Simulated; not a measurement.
System: NaSbSe₂, space group R-3m, 4 atoms in the primitive cell, relaxed with r2SCAN.

```cif
data_structure
_symmetry_space_group_name_H-M 'P 1'
_symmetry_Int_Tables_number 1
_cell_length_a 7.4134
_cell_length_b 7.4134
_cell_length_c 7.4134
_cell_angle_alpha 32.306
_cell_angle_beta 32.306
_cell_angle_gamma 32.306
_cell_volume 103.45
loop_
_atom_site_label
_atom_site_type_symbol
_atom_site_fract_x
_atom_site_fract_y
_atom_site_fract_z
_atom_site_occupancy
Na1 Na 0.00000 0.00000 0.00000 1
Sb1 Sb 0.50000 0.50000 0.50000 1
Se1 Se 0.24484 0.24484 0.24484 1
Se2 Se 0.75516 0.75516 0.75516 1
```

Level of theory: PBE, built-in PAW set, no spin polarisation, no spin-orbit coupling, 8×8×8 k mesh, 420 eV cutoff.

What does the calculation give for the electronic structure?

There is a gap; over the k points computed it is 0.65 eV (indirect; the smallest direct gap on the k mesh is 0.92 eV). Within the window shown, the tallest peak of the filled states lies 1.5 eV under the valence-band top, at about 4 states per eV and cell.

Spin-orbit coupling is left out, which matters for Sb and Se. LDA, GGA and most meta-GGA functionals understate gaps. The cell was built by a generator and needn't be a form met in nature.

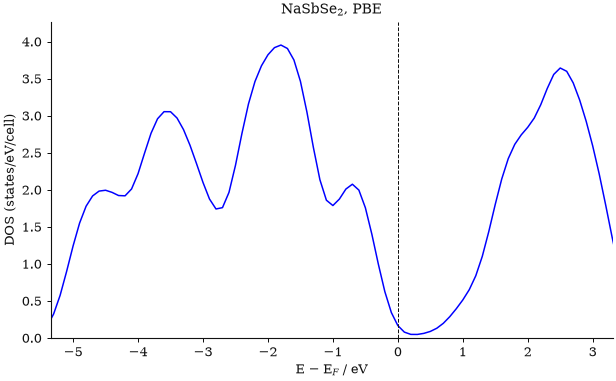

Density of states. Energies are counted from the Fermi level. The DOS curve is built from the levels of the k mesh with Gaussians 0.55 eV wide, which also blur the band edges; ripples of that width can come from the mesh.

Run time: the PBE band structure behind this (4 atoms in its input) needed 7.4 s (wall time) on 2 threads (processor not recorded). The program was a development build.
